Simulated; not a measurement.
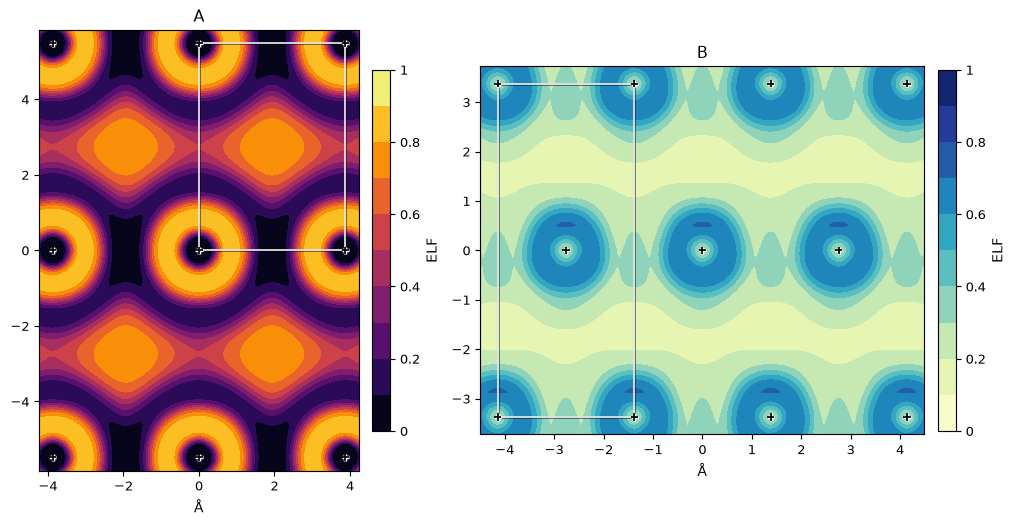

The electron localisation function of 2 systems, each on a plane through atoms (crosses mark nuclei in the plane).

These are results of an electronic-structure code, DFT, revPBE, plane waves (420 eV) with PAW, scalar-relativistic, not measurements.

System 1: Ba, the (101) plane of the conventional cell. Space group Pm-3m; set up as Ba, simple cubic; a generated structure, not necessarily the stable one; changed on purpose from its base cell (volume × 0.88).

```
CELL_PARAMETERS angstrom
3.87543 0.00000 0.00000
0.00000 3.87543 0.00000
0.00000 0.00000 3.87543
ATOMIC_POSITIONS crystal
Ba 0.00000 0.00000 0.00000
```

System 2: Ir, the (001) plane of the conventional cell. Space group Cmcm; set up as Ir, beta-Sn type; a generated structure, not necessarily the stable one; changed on purpose from its base cell (volume × 1.08); computed pressure about −18 GPa in this cell; computed without spin polarisation.

```cif
data_structure
_symmetry_space_group_name_H-M 'P 1'
_symmetry_Int_Tables_number 1
_cell_length_a 2.7597
_cell_length_b 6.7428
_cell_length_c 3.7044
_cell_angle_alpha 90.000
_cell_angle_beta 89.991
_cell_angle_gamma 90.000
_cell_volume 68.93
loop_
_atom_site_label
_atom_site_type_symbol
_atom_site_fract_x
_atom_site_fract_y
_atom_site_fract_z
_atom_site_occupancy
Ir1 Ir 0.50000 0.85225 0.75000 1
Ir2 Ir 0.00000 0.35225 0.75000 1
Ir3 Ir 0.50000 0.14775 0.25000 1
Ir4 Ir 0.00000 0.64775 0.25000 1
```

Which map belongs to which system?

Answer. Panel A is system 1, Ba: the plane holds Ba. Ba–Ba (3.88 Å): the ELF is about 0 at the midpoint; no localised pair shows between them. Panel B is system 2, Ir: the plane holds Ir. Ir–Ir (2.76 Å): the ELF is about 0.35 at the midpoint.

Of two timed runs behind this (revPBE equation of state), the shorter took 1 s of wall time and the longer 16 s, on 2 threads (processor not recorded). The program was a development build.
